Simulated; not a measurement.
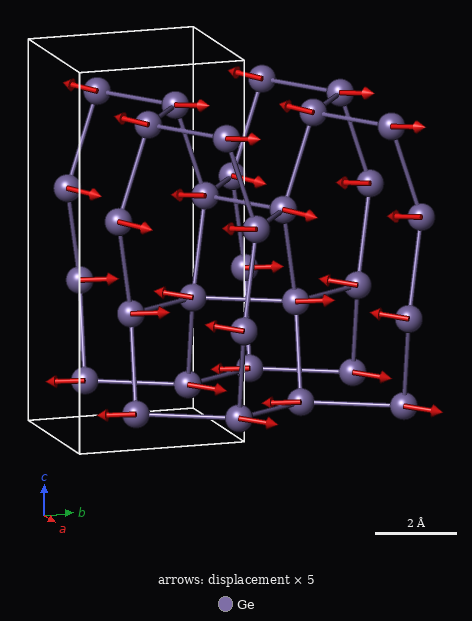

This is a relaxation of crystalline Ge (a generated structure, set up in Ccce). The starting structure is drawn; red arrows show the displacements (the part carried along by the change of the cell is left out), 5 times their true length.

The picture is a ball-and-stick view of the cell of the calculation, repeated 2 × 2 × 1 with one cell outlined, seen slightly off an axis.

Computed with DFT PBE, scalar-relativistic, plane waves, PAW.

Input file:
```yaml
crystal:
  lattice:
    - [2.9852295523, -3.1750311446, 0.0]
    - [2.9852295523, 3.1750311446, 0.0]
    - [0.0, 0.0, 9.6422110748]
  atoms:
    - { symbol: Ge, position: [0.2641664243, 0.1553006557, 0.626939238] }
    - { symbol: Ge, position: [0.3446993443, 0.2358335757, 0.126939238] }
    - { symbol: Ge, position: [0.7358335757, 0.8446993443, 0.626939238] }
    - { symbol: Ge, position: [0.7641664243, 0.6553006557, 0.873060762] }
    - { symbol: Ge, position: [0.6553006557, 0.7641664243, 0.126939238] }
    - { symbol: Ge, position: [0.2358335757, 0.3446993443, 0.873060762] }
    - { symbol: Ge, position: [0.8446993443, 0.7358335757, 0.373060762] }
    - { symbol: Ge, position: [0.1553006557, 0.2641664243, 0.373060762] }
basis:
  ecutwfc: 420
kpoints:
  mp_grid: { grid: [10, 10, 4] }
hamiltonian:
  xc: pbe
scf:
  occupations: { method: gaussian, width: 0.1 }
output:
  forces: true
  stress: true
  eigenvalues: true
  write_density: true
  write_potential: true
  elf: true
  volumetric_format: npy
relax:
  adjacent_minimum: "off"
  f_tol: 0.01
  max_steps: 80
  cell: { stress_tol: 0.05 }
```

Command:
```bash
dft run input.yaml --threads 1 --pin off --max-ram 2560MiB --backend cpu --events-out ev --progress --plain --runs-dir out
```

What did the optimiser do to the structure, and how much energy did it gain?

Answer. The largest moves relative to the cell, 0.21 Å, are those of 8 atoms (Ge1, Ge2, Ge3, Ge4 and others). Ge5 goes roughly along [1 1 0]. Cell: a = b 4.358 → 4.173 Å (−4.2 %), c 9.642 → 10.133 Å (+5.1 %), γ 93.5° → 104.3°. Volume −6.5 %. Near-neighbour distances that change, for instance: Ge1–Ge3 3.534 → 2.674 Å, Ge1–Ge6 2.518 → 2.649 Å, Ge1–Ge8 2.544 → 2.649 Å, Ge1–Ge3 (another image) 2.598 → 2.673 Å. New near contacts form: Ge1–Ge3 (3.53 → 2.67 Å), Ge2–Ge5 (3.53 → 2.67 Å), Ge4–Ge6 (3.53 → 2.67 Å), Ge7–Ge8 (3.53 → 2.67 Å). Among the angles between lasting bonds that change: Ge5–Ge2–Ge8 96.4° → 85.2°, Ge5–Ge2–Ge5 116.4° → 106.8°, Ge5–Ge2–Ge8 103.5° → 107.0°. The space group (tolerance 0.01 Å) goes from Ccce (No. 68) to Fmmm (No. 69). After 6 accepted moves (8 points after the start) the energy has fallen by 0.678 eV per cell of the calculation. Largest force component: 0.11 eV/Å at the start, 0.0035 eV/Å at the end. Pressure: 0.16 GPa at the start and 0.01 GPa at the end. The line search rejected the trial step at point 4 of the run, counted from 0. The SCF was repeated once at an unchanged geometry on a basis and grid sized afresh for the cell, which shifted the energy by 1.1 meV per cell of the calculation at most. The run took 12 min on 1 thread of Arm Neoverse V1, with other jobs on the host, peak memory 0.98 GiB.
